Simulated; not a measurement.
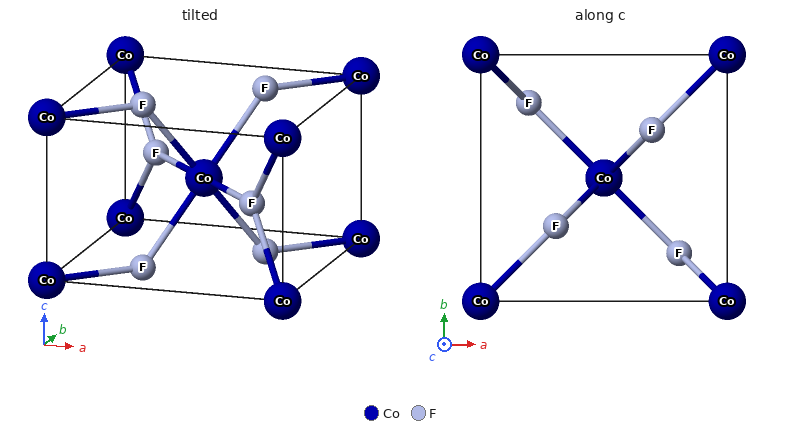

Ball-and-stick representation of a periodic structure, projected slightly off an axis and along the c axis. Atoms at the boundary of the conventional unit cell (the box) are drawn once for each face, edge or corner they touch. Cell: a = 4.77 Å, b = 4.77 Å, c = 3.24 Å, α = 90.00°, β = 90.00°, γ = 90.00°.

Note that this is a generated cell, made by putting these elements into a known structure type (the compound may or may not exist in this form), and that it hasn't been relaxed. It was the input of a calculation with the program.

Q: Summary of the structure:

A: Formula: CoF2. Space group P4_2/mnm (No. 136), lattice primitive tetragonal. The prototype is rutile. The cell comprises 2 formula units: 2 Co, 4 F. Co bonds to six F in a distorted octahedral arrangement at about 2.1 Å. The F atoms are each bonded to three Co at about 2.1 Å. The bonds build a three-dimensional framework.

Theory: DFT, PAW plane waves, PBE+U. Numerical settings: a 420 eV plane-wave basis, a 5×5×7 k-point grid, Fermi-Dirac smearing of 0.014 eV, U_eff = 1.90 eV on Co d, collinear spins.

Q: Which atoms carry magnetic moments in this run, and how do they order?

A: The state reached is antiferromagnetic. Sizes: Co 2.6 μB; net moment 0.0 μB in the run's cell of 6 atoms.

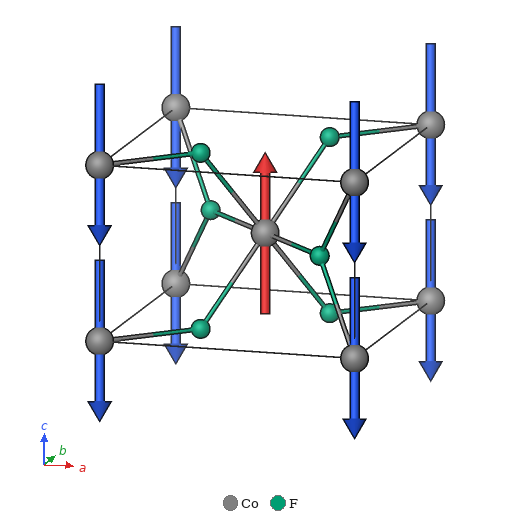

Site moments above 0.25 μB as arrows, small induced ones on non-metal atoms left out (red along the largest or up, blue against, purple across). The run's cell of 6 atoms is drawn.

Q: How large a gap does the method give, if there is one?

A: A semiconductor at this level, with a gap of 2.31 eV on the k-mesh.

Q: What charge does Bader's analysis assign to each element?

A: Co +1.49 e; F -0.74 e.

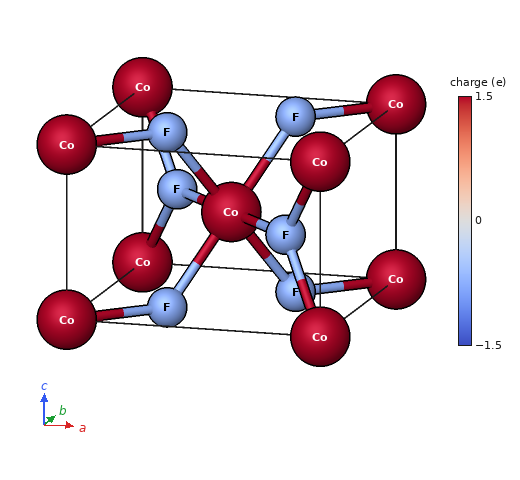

The atoms coloured by those charges. The run's cell of 6 atoms is drawn.

Q: Is this an equilibrium geometry for the method given?

A: No. The largest force is 0.03 eV/Å, on F. The pressure is -1.2 GPa, so the cell would contract.

The run behind this (6 atoms in its input) took 3 min of wall time on one thread (processor not recorded). The program was a development build.
